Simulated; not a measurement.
Ga2AsP

The calculation's input:

```
crystal:
  lattice:
    - [1.8336328578, 1.058648424, 6.1219575921]
    - [-1.8336328578, 1.058648424, 6.1219575921]
    - [0.0, -2.117296848, 6.1219575921]
  atoms:
    - { symbol: P, position: [1.0, 0.0, 0.0] }
    - { symbol: As, position: [0.5, 0.5, 0.5] }
    - { symbol: Ga, position: [0.2556345104, 0.2556345104, 0.2556345104] }
    - { symbol: Ga, position: [0.7443654896, 0.7443654896, 0.7443654896] }
kpoints:
  mp_grid: { grid: [8, 8, 8] }
  band_path:
    path:
      - [0.0, 0.0, 0.0]
      - [0.5, 0.5, 0.5]
      - [0.8133976274, 0.1866023726, 0.5]
      - [0.5, -0.1866023726, 0.1866023726]
      - [0.5, 0.0, 0.0]
      - [0.3433011863, -0.3433011863, 0.0]
      - [0.6566988137, 0.0, 0.3433011863]
      - [0.5, 0.0, 0.5]
      - [0.375, -0.5, -0.5]
      - [0.5940192882, 0.0, 0.4059807118]
      - [0.0, 0.25, 0.25]
    npoints: 1
hamiltonian:
  xc: pbe
scf:
  occupations: { method: fermi_dirac, width: 0.02 }
  n_extra_bands: 10
magnetization:
  noncollinear: true
  spin_orbit: true
output:
  forces: true
  stress: true
  eigenvalues: true
  write_density: true
  write_potential: true
  elf: true
  volumetric_format: npy
```

Command:

```sh
dft run input.yaml --threads 2 --pin off --max-ram 2211MiB --backend cpu --events-out ev --progress --plain --runs-dir out
```

Below, planes, directions and counts refer to the conventional cell (a = 3.67 Å, b = 3.67 Å, c = 18.37 Å, α = 90.00°, β = 90.00°, γ = 120.00°).

Space group R-3m; started from the ordered alloy on rocksalt lattice prototype, which need not be the ambient phase; computed pressure about 2 GPa in this cell.

Computed with DFT, PBE with spin-orbit coupling, plane waves, PAW.

The density is the valence pseudo-density of a PAW calculation; it isn't the true density close to the nuclei.

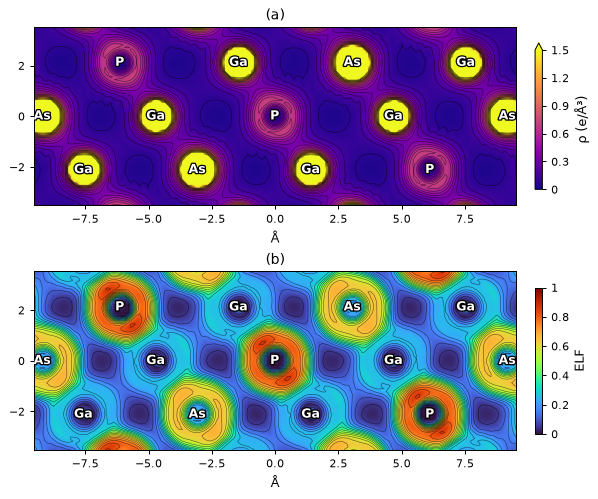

Figure 1. (a) valence charge density (pseudo); (b) ELF on the (110) plane of the conventional cell.

**Read the bonding off the picture.**

- The section cuts through P, As and Ga sites.
- Ga–P (2.55 Å): ρ at the midpoint is about 0.37 e/Å³; the ELF peaks at about 0.85 in the valence shell of P, 0.9 Å from its nucleus, and is about 0.65 at the midpoint.
- Ga–As (2.67 Å): ρ at the midpoint is about 0.32 e/Å³; the ELF is about 0.60 at the midpoint.
- Between the atoms the lowest density in this plane is 0.04 e/Å³.

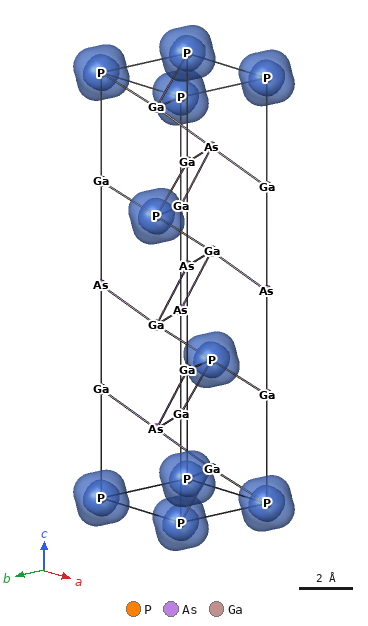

Figure 2. Isosurface of the electron localisation function at 0.75 (blue), seen at an oblique angle. Only the valence region is drawn (cores and ρ < 0.01 e/Å³ removed). Sticks mark near contacts.

**Describe the localisation domains.**

The ELF exceeds this value in three regions wrapped around P (the valence shell of each), counted in one cell of 12 atoms. Any copies at cell faces, edges or corners count once.

The run behind this (4 atoms in its input) took 49 s of wall time on 2 threads of Arm Neoverse V1, with a peak memory of 0.8 GiB. The host was shared with other jobs. The program was a development build.
